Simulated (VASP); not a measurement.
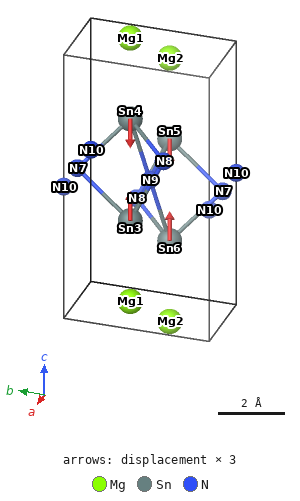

A relaxation of a crystal of MgSn2N2 (a generated structure, set up in P6/mmm). The starting structure is drawn; red arrows show the displacements (the part carried along by the change of the cell is left out), 3 times their true length.

Style: ball-and-stick. Shown: the cell of the calculation, from a free direction.

The run lets cell and atoms move.

These are results of Kohn-Sham DFT of a periodic cell, PBE, VASP PAW PBE potentials, recommended (VASP 6.6.1), not measurements.

Input
```
SYSTEM = MgSn2N2
ALGO     = Fast           ! electronic algorithm
EDIFF    = 1E-4           ! SCF threshold, eV
EDIFFG   = -0.08          ! ionic threshold
ENCUT    = 520            ! plane-wave cutoff, eV
GGA      = PE             ! functional
IBRION   = 2              ! ionic algorithm
ISIF     = 3              ! what is computed and relaxed
ISMEAR   = 0              ! smearing method
LASPH    = .True.         ! aspherical terms in the spheres
LCHARG   = .False.        ! write CHGCAR
LREAL    = Auto         
LWAVE    = .False.        ! write WAVECAR
NELM     = 60             ! most SCF steps
NSW      = 24             ! ionic steps
PREC     = Normal         ! precision mode
SIGMA    = 0.15           ! smearing width, eV
```

Run as
```bash
cat potpaw_PBE.64/Mg/POTCAR potpaw_PBE.64/Sn_d/POTCAR potpaw_PBE.64/N/POTCAR > POTCAR
mpirun -np 1 vasp_std > vasp.out
```

Atoms of which element are displaced furthest, and by how much?

Answer. Tin: up to 0.31 Å, against 0.00 Å for nitrogen.

Describe the change and its energy.

Answer. After 15 geometry steps the energy has fallen by 1.934 eV per cell of the calculation. Largest force component: 3.8 eV/Å at the start, 0.035 eV/Å at the end. The pressure goes from −0.15 to 0.29 GPa. The largest moves relative to the cell, 0.31 Å, are those of Sn3, Sn4, Sn5 and Sn6. Sn3 goes along +c. N and Mg stay in place. Cell: a = b 5.682 → 5.785 Å (+1.8 %), c 8.236 → 8.985 Å (+9.1 %). Volume +13.1 %. Near-neighbour distances that change, for instance: Mg1–Sn3 2.527 → 3.066 Å, Sn3–Sn4 3.181 → 2.854 Å, Sn3–N7 2.285 → 2.196 Å. Bond angles that change, for instance: Sn3–N9–Sn6 91.8° → 99.0°, Sn3–N9–Sn4 88.2° → 81.0°, N7–Sn4–N8 76.9° → 82.4°. The space group stays P6/mmm (No. 191). The volume changes by over a tenth within one run on a fixed set of plane waves, so the end point should be relaxed again from the new cell. It ran on 1 thread of Intel(R) Xeon(R) Platinum 8488C (Sapphire Rapids) (shared host).

Limits of the set-up: without a dispersion correction the spacing of layers or molecules that only dispersion holds together is unreliable.

Time and hardware: the PBE cell relaxation behind this (10 atoms in its input) needed 7.3 min of wall time on one MPI rank of Intel Xeon Platinum 8488C (Sapphire Rapids). The machine was shared with other jobs, which can slow a run.
